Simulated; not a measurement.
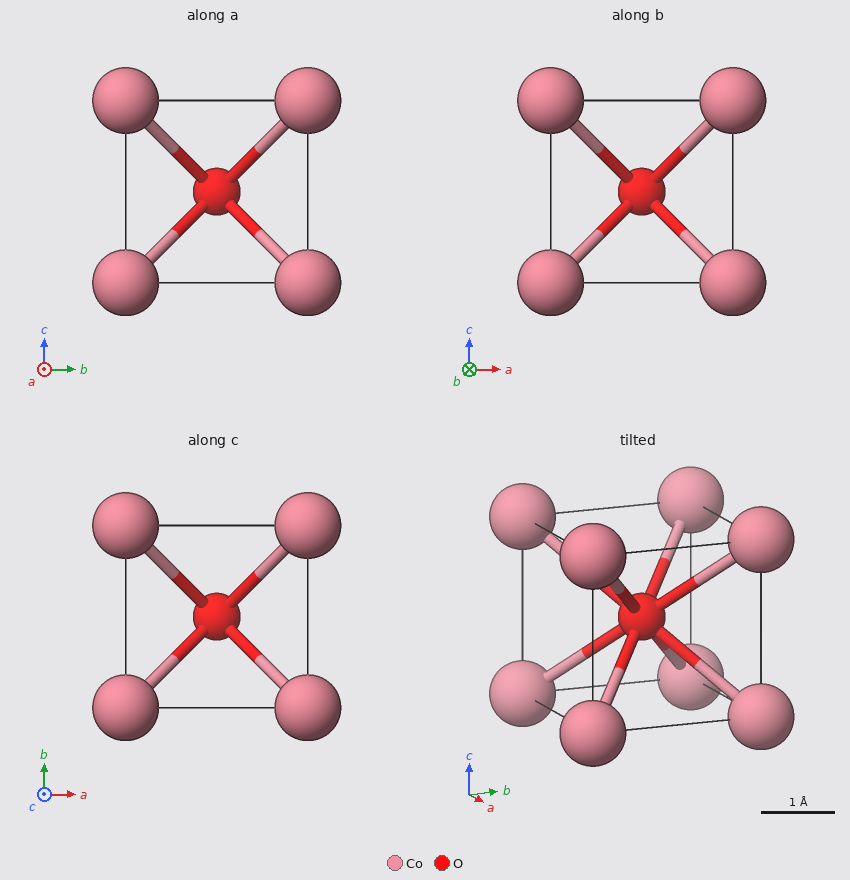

Structure drawing (ball-and-stick), viewed along the a axis, along the b axis, along the c axis and slightly off an axis. One conventional unit cell is framed, with atoms on its boundary repeated.

Lattice parameters: a = 2.531 Å, b = 2.531 Å, c = 2.531 Å, α = 90.00°, β = 90.00°, γ = 90.00°. Put a along x and b in the xy plane.

Question: Reconstruct the structure as a POSCAR file.

Answer:
```
Co O
1.0
     2.531    0.000    0.000
     0.000    2.531    0.000
     0.000    0.000    2.531
Co O
1 1
Direct
  0.0000 0.0000 0.0000
  0.5000 0.5000 0.5000
```

It goes back to a structure type filled with these elements by a generator (whether the compound takes this form wasn't checked). Earlier steps of the study may have refined or changed the cell and positions. The program was used for an electronic-structure calculation on it.

At this level of theory the cell isn't at rest (compressed, at 33 GPa), so its distances can differ from those at equilibrium, the more so the softer the solid.

The PBE+U single point behind this (4 atoms in its input) needed 3.4 s (wall time) on one thread of AMD EPYC 9R45 (Zen 5), with a peak memory of 0.5 GiB. The host was shared, so the time is rough. The program was a development build.
